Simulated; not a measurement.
# Single-point calculation, with input and output: RbYbO₂

RbYbO₂ (4 atoms in the cell), computed with DFT PBE+U, scalar-relativistic, plane waves, PAW, Ueff = 6 eV on Yb f, spin-polarised.

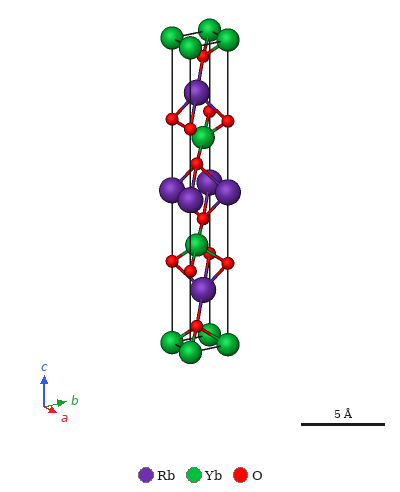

The structure as given in the input (ball-and-stick view of the cell 3 times as large as that of the calculation, set on its symmetry axes, seen slightly off an axis). An atom can appear more than once, as a periodic image.

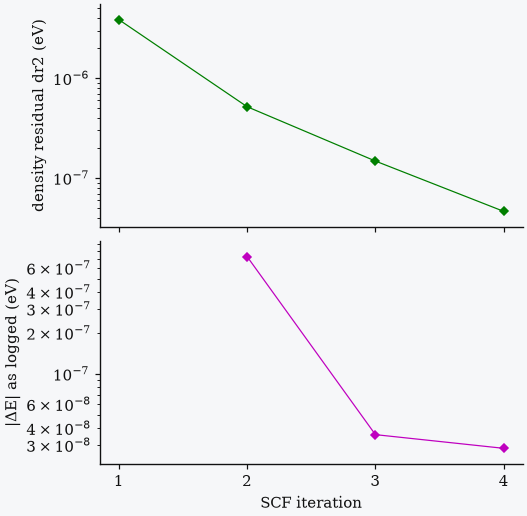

Convergence of the self-consistent field: density residual dr2 and size of the energy change against the SCF iteration. The residual falls at every step.

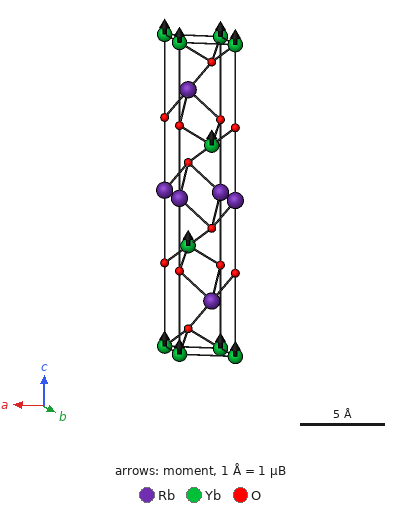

Magnetic moments of the sites as black arrows (ball-and-stick view of the cell 3 times as large as that of the calculation, set on its symmetry axes, seen at an oblique angle); small moments hardly show. The run is collinear, so the axis drawn is arbitrary. Site moments: Yb2 (0.96 μB). They are counted near the atoms and needn't add up to the moment of the cell. Atoms are counted from 1 in the order of the input.

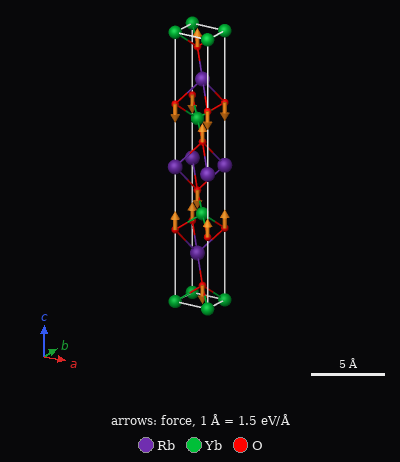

Forces on the atoms as orange arrows (ball-and-stick view of the cell 3 times as large as that of the calculation, set on its symmetry axes, seen slightly off an axis). The largest act on O3, O4 (1.97 eV/Å). Atoms are counted from 1 in the order of the input and aren't labelled in the picture. The geometry is not a stationary point of this energy.

The input and output of the run follow.

The input:
```yaml
crystal:
  lattice:
    - [1.7252807759, 0.9960913204, 6.2634275797]
    - [-1.7252807759, 0.9960913204, 6.2634275797]
    - [0.0, -1.9921826408, 6.2634275797]
  atoms:
    - { symbol: Rb, position: [0.5, 0.5, 0.5] }
    - { symbol: Yb, position: [0.0, 0.0, 0.0], spin: 1.0 }
    - { symbol: O, position: [0.2667, 0.2667, 0.2667] }
    - { symbol: O, position: [0.7333, 0.7333, 0.7333] }
basis:
  ecutwfc: 420
  ecutrho_ratio: 4
kpoints:
  mp_grid: { grid: [8, 8, 8] }
hamiltonian:
  xc: pbe
  hubbard: { sites: [{ species: Yb, l: f, u_eff: 6.0 }] }
scf:
  occupations: { method: gaussian, width: 0.05 }
  lower_state_search: "off"
output:
  forces: true
  stress: true
  eigenvalues: true
  populations: true
  hubbard: { sites: [{ species: Yb, l: f }] }
magnetization:
  spin_polarized: true
checkpoint:
  read: start.run
  write: ck
  compress: false
  write_wavefunctions: false
  write_every: 100000
```

Command:
```bash
dft run input.yaml --threads 4 --pin off --max-ram 6144MiB --backend cpu --events-out ev --progress --plain --runs-dir out
```

What the program printed:
```
basis.fft_grid_basis auto: the FFT boxes are laid along the combinations [[1, 0, -1], [0, 1, -1], [0, 0, 1]] of the cell's own vectors, 3.451, 3.451 and 6.573 Å long. The dense box has 24×24×45 points. Along the cell's own vectors, as sized, it would have 45×45×45, 3.52 times as many. Of the 12 symmetry operations that the crystal satisfies within crystal.symmetry.tolerance (time reversal apart; of a slab, those that keep its plane) the dense box along the cell's own vectors carries 12, and the one as laid loses 8 of those. basis.fft_grid_basis: typed keeps the cell's own vectors: state it where this run's energies or levels are differenced outside the engine with another run's, or held beside a run that keeps those vectors.
Rb: projections on atomic orbitals take those of the free atom [Ar 3d10] 4s2 4p6 5s1, of charge +0.00 (hamiltonian.pseudopotentials.projection_atoms); the dataset's partial waves leave at most 2.5e-6 of an orbital's norm unspanned inside its sphere
Yb: projections on atomic orbitals take those of the free atom [Kr 4d10] 4f14 5s2 5p6 5d0 6s2, of charge +0.00 (hamiltonian.pseudopotentials.projection_atoms); the dataset's partial waves leave at most 1.5e-4 of an orbital's norm unspanned inside its sphere
O: projections on atomic orbitals take those of the free atom [He] 2s2 2p4, of charge +0.00 (hamiltonian.pseudopotentials.projection_atoms); the dataset's partial waves leave at most 1.9e-8 of an orbital's norm unspanned inside its sphere
Engine: dft, aarch64-unknown-linux-gnu
Pseudopotentials: kind: paw
Pseudopotential: Rb, paw, valence charge 9, recommended cutoff 420 eV (normal), Rb.paw
Pseudopotential: Yb, paw, valence charge 24, recommended cutoff 420 eV (normal), Yb.paw
Pseudopotential: O, paw, valence charge 6, recommended cutoff 420 eV (normal), O.paw
Functional definition: PBE
  parameter kappa = 0.804
  parameter beta = 0.06672455060314922
  exchange = pbe_x(kappa = kappa, mu = beta*pi^2/3)
  correlation = pbe_c(beta = beta)
Crystal: 4 atoms, lattice volume = 64.584 Å³
Basis set: ecut = 420 eV, 1245 PW (Γ), FFT grids on a1−a3, a2−a3, a3, exchange–correlation on 48×48×90 points (8 copies of the dense FFT grid, shifted against one another)
Bands: 28, of which v1, the nominal top of the filled ones, is band 23 counted from 1 (22 counted from 0)
Symmetry: 12 space group operations
Space group: R-3m (ITA 166), of the structure as read, at distance tolerance 4.0e-5 Å
Magnetic group: BNS 166.97 (UNI 1327), of the structure as read, at distance tolerance 4.0e-5 Å
k-points: 65 of 512
Non-local potential: Rb, projectors of the file, l = 0: 3, l = 1: 2, l = 2: 2
Non-local potential: Yb, projectors of the file, l = 0: 3, l = 1: 2, l = 2: 2, l = 3: 3
Non-local potential: O, projectors of the file, l = 0: 2, l = 1: 2, l = 2: 1
PAW form: soft (Blöchl's): semilocal exchange-correlation on the pseudo side does not see the compensation charge
PAW one-centre angular grid: Rb, 110 points (default); XC on 64 Gauss nodes
PAW one-centre angular grid: Yb, 590 points (default); XC on 64 Gauss nodes
PAW one-centre angular grid: O, 110 points (default); XC on 64 Gauss nodes
Initial density: read from a saved state, or passed on in memory by an earlier SCF of this step, an earlier step, the calling program or the single point that the run made first
Stability of the state it starts from, as read at its close in the collinear treatment: not read negative (Ritz values of 1 − χ₀K, real part plus size of imaginary part, from 0.22 to 0.87, by its mixing steps under the symmetry group of the SCF that read it); nothing settles its magnetic order
Starting moments: Σ|m| = 1 μB on 1 of 4 sites; this step starts from the density that it was given
Initial wavefunctions: pseudopotential atomic-orbital guess
Functional: x = pbe(κ = 0.804, μ = 0.2195149727645171), c = pbe(β = 0.06672455060314922)
iter 1 solved again at ethr=1.65e-7 eV; its pass at ethr=3.10e-3 eV (dr2=7.42e-5 eV) is discarded
SCF iter   1: F=—  HF=-18200.709900 eV  |F-HF|=—  |Δ(HF+E_count)|=         —  Δρ=3.93e-5 (↑3.93e-5 ↓3.79e-5)  dr2=3.86e-6  dr2_m=2.22e-9  M=1.000 μB ∫|m|=1.023 μB  β_m=0.30  ethr=1.65e-7  ⟨swp⟩=4.1  Hψ=30844  notcnv=0
preconditioner: auto → Resta (q_TF=auto, 2.569 Å⁻¹)  ε∞=5.0  [insulator: Δε(μ)=1.597 eV  Ē_g=15.195 eV  σ=0.050 eV  W_gap=1.00  n_scr=22 (ndim 8)  ℏωp=30.3 eV  f_vac=0.028  D(μ)=0.00/eV (n_scr^D=0)  ε∞_Penn≈5.0]
spin=Collinear: Resta preconditioning applied to the charge; magnetization (m = ρ↑ − ρ↓) channel mixes plain (no charge-response kernel on spin).
SCF iter   2: F=—  HF=-18200.709899 eV  |F-HF|=—  |Δ(HF+E_count)|=   7.28e-7  Δρ=1.70e-5 (↑1.68e-5 ↓1.70e-5)  dr2=5.18e-7  dr2_m=3.82e-9  M=1.000 μB ∫|m|=1.023 μB  β_m=0.36  ethr=8.58e-9  ⟨swp⟩=2.0  Hψ=5194  notcnv=0
SCF iter   3: F=—  HF=-18200.709899 eV  |F-HF|=—  |Δ(HF+E_count)|=   3.58e-8  Δρ=1.02e-5 (↑9.35e-6 ↓1.02e-5)  dr2=1.48e-7  dr2_m=1.41e-9  M=1.000 μB ∫|m|=1.023 μB  β_m=0.51  ethr=2.22e-10  ⟨swp⟩=7.9  Hψ=20622  notcnv=0
SCF iter   4: F=-18200.709899 eV  HF=-18200.709899 eV  |F-HF|=2.92e-8  |Δ(HF+E_count)|=   2.84e-8  Δρ=6.28e-6 (↑3.80e-6 ↓6.28e-6)  dr2=4.64e-8  dr2_m=2.07e-9  M=1.000 μB ∫|m|=1.023 μB  ethr=2.22e-10  ⟨swp⟩=5.3  Hψ=14810  notcnv=0
SCF 1 converged in 4 iterations: F = -18200.709899 eV  dr2 = 4.64e-8
  greatest PAW one-centre occupation: 0.998 electrons in one spin orbital (limit 2), on the Yb atom at site 1 (counted from 0), in its partial waves of l = 0
SCF converged after 4 iterations
Magnetization: 1.0000 μB (23.0000 up, 22.0000 down)
Absolute magnetization: 1.0211 μB (∫|ρ↑−ρ↓|, with the PAW one-centre terms)
Spin contamination: 0.0003 ħ² per cell (⟨S²⟩ above its minimum at these occupations)
Per-site moments (μB) at R_I (Å): [(0.0011368519082673712, 1.1298203426589124), (0.9556750574900679, 0.9705980235988503), (0.017301269198809994, 0.9705980235988504), (0.017301269198809855, 0.9705980235988503)]
Free energy (F): -18200.709899 eV
Harris-Foulkes:  -18200.709899 eV  (|F-HF|=2.92e-8)
Internal energy: -18200.709899 eV  (E = F + TS)
E sigma→0 (E₀):  -18200.709899 eV
Fermi energy:    10.401630 eV
--- Per-component energies (eV) ---
  E_band       = -54.671400
  E_kinetic    = 917.877799
  E_local      = -7903.636529  (includes V_loc(G=0)·N_el)
  E_nonlocal   = 767.128422
  E_hartree    = 3345.453748
  E_xc         = -453.757236
  E_vxc        = -544.696947  (∫ρ·V_xc dr)
  E_hubbard    = 0.242003  (on-site DFT+U / exact-exchange correction)
  E_vhub       = -38.595172  (the Hubbard potential's part of the band-sum identity)
  E_paw        = -10257.858954  (= ΣΔE_a)
  E_vpaw       = 56.323583  (= ΣTr[D̂ρ^β])
  E_aug_tail   = 0.004832  (compensation charges beyond the density's cutoff)
  E_ewald      = -4616.163983
  E_smearing   = -0.000000  (= −TS)
  E_closure    = -0.000000  (closes the sum)
  Σ components = -18200.709899   (vs F -18200.709899, Δ=0.00e0)
--- Forces (eV/Å), atoms counted from 1 ---
  atom   1  Rb    -0.00000000     0.00000000     0.00000000
  atom   2  Yb    -0.00000000    -0.00000000     0.00000000
  atom   3  O      0.00000000    -0.00000000     1.97132118
  atom   4  O      0.00000000     0.00000000    -1.97132118
  max |Σ_I F_I| component: 4.44e-16 eV/Å
--- Stress (GPa, compression-positive) ---
       -0.407781       0.000000       0.000000
        0.000000      -0.407781      -0.000000
        0.000000      -0.000000       2.373802
  P = ⅓ Tr σ = 0.5194 GPa (5.194 kbar)
--- Band table (eV; the first three rows and the last of 130) ---
  k-point 0 ↑: bands = ["-42.1484", "-15.2540", "-14.0909", "-13.7110", "-13.7110", "-6.1564", "-5.6219", "0.9011", "1.4966", "1.4966", "3.2759", "4.3825", "4.3825", "4.4132", "4.4839", "4.5356", "4.5356", "6.8989", "7.9275", "7.9275", "9.5578", "9.5578", "9.5874", "13.7765", "15.4986", "15.7338", "15.7338", "16.3832"]
  k-point 1 ↑: bands = ["-42.1446", "-15.2132", "-14.0639", "-13.8074", "-13.7281", "-6.0585", "-5.6519", "0.8868", "1.1973", "1.4275", "3.2649", "4.3811", "4.3889", "4.3968", "4.4907", "4.5249", "4.5382", "7.1561", "8.0148", "8.0206", "9.0232", "9.4293", "9.4719", "14.4531", "15.3474", "15.8723", "16.0680", "16.5044"]
  k-point 2 ↑: bands = ["-42.1352", "-15.1120", "-14.0444", "-13.9829", "-13.7692", "-5.8756", "-5.6955", "0.5593", "0.8757", "1.2670", "3.2506", "4.3589", "4.3921", "4.4043", "4.5076", "4.5139", "4.5480", "7.4495", "7.9033", "8.2100", "8.5792", "9.1733", "9.2945", "14.6624", "15.6950", "16.2556", "16.4582", "16.8868"]
  k-point 64 ↓: bands = ["-41.7335", "-15.2702", "-13.8115", "-13.4085", "-13.4085", "-6.3375", "-5.3248", "0.8856", "1.4976", "1.4976", "4.8075", "4.8075", "4.8237", "5.1926", "5.2259", "5.2259", "7.4062", "8.0632", "8.0632", "8.6133", "9.4518", "9.4518", "11.3319", "15.2903", "15.4723", "15.9121", "15.9121", "16.1449"]
Occupation matrices written to [file]
--- Löwdin populations: 4 sites ---
  site symbol       q [e]    m [muB]
     0     Rb      8.0230     0.0011
     1     Yb     23.2252     0.9323
     2      O      6.7760     0.0293
     3      O      6.7760     0.0293
  spilling = 0.004441 (of n_electrons = 45.000000)
--- Occupation matrices: 1 shell (run DFT+U table (all-electron-ortho-atomic); ε = 2.00e-2, under-converged) ---
  Yb1 f_4F: site group D3d (-3m)
  Yb1 f_4F up     Tr n = 6.9831  λ = 0.997 0.997 0.997 0.998 0.998 0.998 0.998  [7× z3 0.14 (T1u 0.43) Eu(0.57)]
  Yb1 f_4F dn     Tr n = 6.0433  λ = 0.055 0.998 0.998 0.998 0.998 0.998 0.998  [z3 0.53 (T1u 0.99) A2u(1.00) | 6× xz2 0.17 (T2u 0.50) Eu(0.67)]
  Tr n, λ and their labels are of the run-group-symmetrised matrices; stabiliser: 12 of 24 elements of G0×{1,Θ} (closed), max defect 3.5e-15 at τ = 8.0e-3
```

File populations.tsv:
```
# site	symbol	l	j	q_up	q_dn
# orbitals = lowdin
# n_electrons = 45.000000
# spilling = 0.004441
# projection_atom_Rb: [Ar 3d10] 4s2 4p6 5s1
# projection_atom_Yb: [Kr 4d10] 4f14 5s2 5p6 5d0 6s2
# projection_atom_O: [He] 2s2 2p4
0	Rb	0_4S	-	0.927394	0.927328
0	Rb	0_5S	-	0.130735	0.130172
0	Rb	1_4P	-	2.953910	2.953467
1	Yb	0_5S	-	0.968002	0.968312
1	Yb	0_6S	-	0.176209	0.175423
1	Yb	1_5P	-	2.983461	2.983468
1	Yb	2_5D	-	0.965524	0.961894
1	Yb	3_4F	-	6.985586	6.057350
2	O	0_2S	-	0.858667	0.857664
2	O	1_2P	-	2.543984	2.515641
3	O	0_2S	-	0.858667	0.857664
3	O	1_2P	-	2.543984	2.515641
```

Summary:

| quantity | value |
| --- | --- |
| outcome | converged |
| space group (tolerance 0.01 Å) | R-3m (166) |
| electrons treated | 45 |
| free energy | −18200.7099 eV |
| Fermi energy | 10.402 eV |
| gap on the k-point mesh | 1.60 eV |
| net moment of the cell | 1.00 μB |
| integrated absolute moment | 1.02 μB |
| pressure | 0.52 GPa |
| largest force (length of the vector) | 1.971 eV/Å |
| hardware | 4 threads of Arm Neoverse V1, 24 GiB of memory available, shared host |
| wall time | 6 s (CPU time 20 s) |
| peak memory | 0.59 GiB |

Remarks:

The program warns: the state was not tested for a lower one. DFT+U on an f shell has many self-consistent states, and spin–orbit coupling is left out here.
